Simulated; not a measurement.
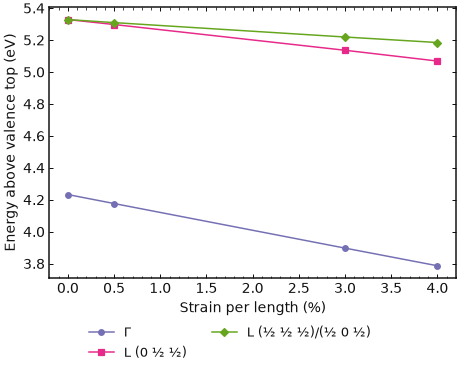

Lowest conduction level at each named k point, counted from the valence-band top at Γ.

System: wurtzite AlN, space group P6_3mc, 4 atoms in the cell, relaxed with r2SCAN; unstrained, a = 3.107 Å, c = 4.979 Å (hexagonal axes). The cell is strained along x with the other two lengths held, and the atoms are relaxed again with r2SCAN. Points keep the names of the unstrained cell; those that the strain makes unlike carry their reduced coordinates. PBE, built-in PAW set, no spin polarisation, no spin-orbit coupling, 12×12×6 k mesh, 420 eV cutoff, Fermi-Dirac smearing of 0.02 eV.

Question: How does the strain split the L points of the conduction band?

Answer: Unstrained, the L points are equivalent. At +4 % the lowest conduction level is 5.07 eV at L (0 ½ ½) and 5.18 eV at L (½ ½ ½)/(½ 0 ½) above the valence top, a splitting of 0.12 eV, or 29 meV for each 1 % of strain on average.

Question: Which of these conduction levels is lowest, and does that change?

Answer: The lowest is the one at Γ, over the whole range, so among these points the gap stays direct.

The values:
```
strain  Γ (eV)  L (0 ½ ½) (eV)  L (½ ½ ½)/(½ 0 ½) (eV)
   0 %    4.23            5.33                    5.33
+0.5 %    4.18            5.30                    5.31
  +3 %    3.90            5.14                    5.22
  +4 %    3.79            5.07                    5.18
```

LDA, GGA and most meta-GGA functionals understate gaps.

Run times: 4 timed runs behind this (PBE single point; inputs of 4 atoms) needed 1.8 to 7 s of wall time each, on 2 to 4 threads of various Intel Xeon processors. Launch command of the longest: `dft run input.yaml --threads 4 --pin off --max-ram 4608MiB --backend cpu --events-out ev --progress --plain --runs-dir out`. The hosts were shared with other jobs. The program was a development build.
